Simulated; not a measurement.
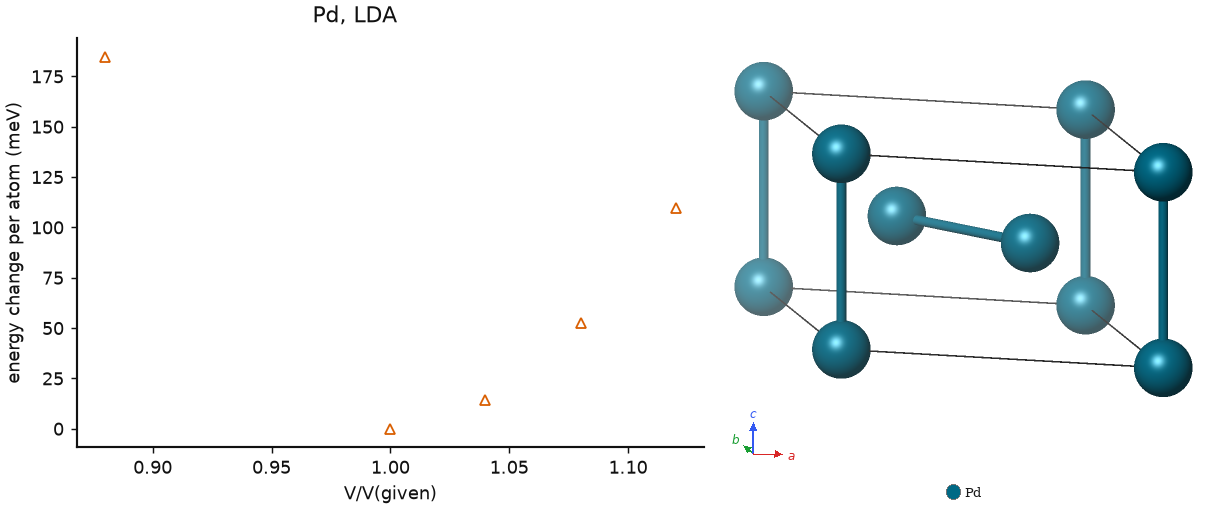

The picture above shows the energy change per atom against V/V(given) for Pd, space group P6/mmm (No. 191). The conventional cell is drawn beside the plot.

Cell as given: a = 4.386 Å, b = 4.386 Å, c = 2.602 Å, α = 90.00°, β = 90.00°, γ = 120.00°; 3 atoms.

Computed with an electronic-structure code: plane-wave DFT, scalar-relativistic PAW made under PBE with cores redone for the functional, no dispersion; the given relaxed cell is scaled uniformly, energy at zero smearing counts from the unscaled cell, pressure at the given Fermi-Dirac smearing is positive in compression. Level: LDA, spin-polarised. The state reached is without moments.

wave cutoff 420 eV; smearing width 0.05 eV; k mesh 9×9×14.

V(given) is 14.45 Å³/atom.

The points at V/V(given) 0.92 and 0.96 are left out of the plot. What values does the calculation give there?

```
V/V(given)  energy change per atom (meV)
      0.92                            75
      0.96                            17
```

Keep in mind: search for a lower magnetic state is off.

Timing: 7 timed runs behind this (inputs of 3 atoms) took 15 to 19 s of wall time each (median 18 s), on 2 threads of Arm Neoverse V1. The hosts were shared, and the program was a development build.
